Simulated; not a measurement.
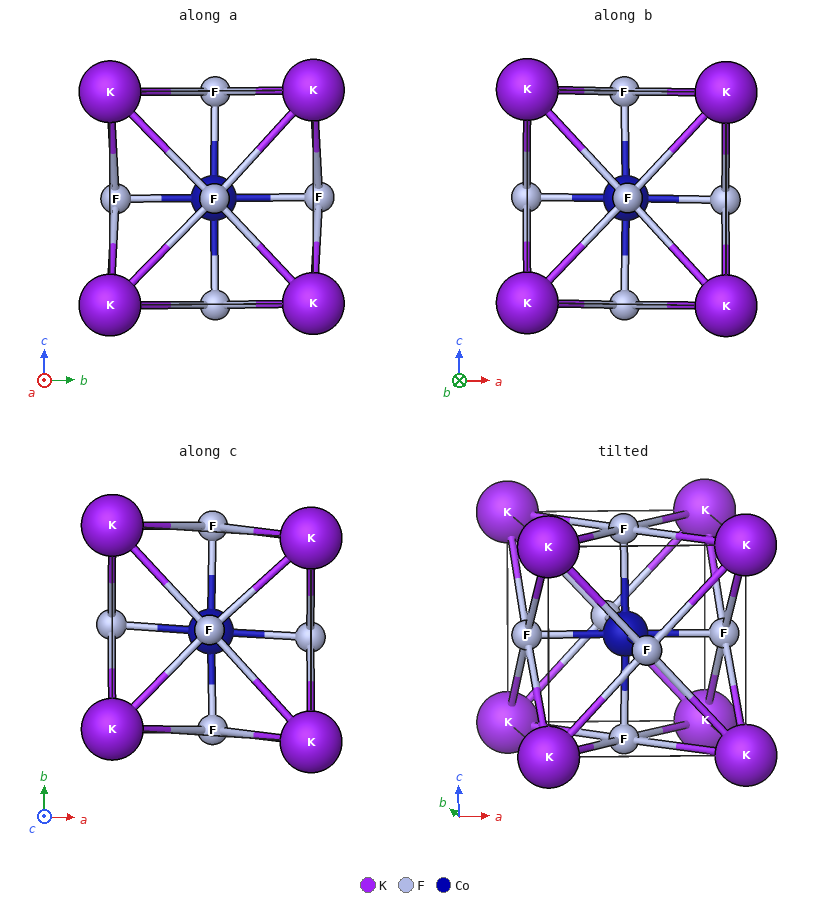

This ball-and-stick model is shown along the a axis, along the b axis, along the c axis and slightly off an axis. Atoms at the boundary of the unit cell (the box) are drawn once for each face, edge or corner they touch.

Lattice parameters: a = 4.0081 Å, b = 4.1014 Å, c = 4.2934 Å, α = 89.499°, β = 90.875°, γ = 93.663°.

Q: From the views, write a CIF in P1 with every atom of the cell, with free fractional coordinates to two decimals.

A:
```cif
data_structure
_symmetry_space_group_name_H-M 'P 1'
_symmetry_Int_Tables_number 1
_cell_length_a 4.0081
_cell_length_b 4.1014
_cell_length_c 4.2934
_cell_angle_alpha 89.499
_cell_angle_beta 90.875
_cell_angle_gamma 93.663
_cell_volume 70.42
loop_
_atom_site_label
_atom_site_type_symbol
_atom_site_fract_x
_atom_site_fract_y
_atom_site_fract_z
_atom_site_occupancy
K1 K 0.00 0.00 0.00 1
F1 F 0.00 0.51 0.50 1
F2 F 0.50 0.03 0.50 1
F3 F 0.49 0.52 0.00 1
Co1 Co 0.50 0.51 0.50 1
```

The structure is a known structure type with the cell strained and the atoms shaken on purpose; no relaxation was done. A calculation with the program used it as input.

Time and hardware: the run behind this (5 atoms in its input) needed 39 s of wall time on one thread (processor not recorded). The program was a development build.
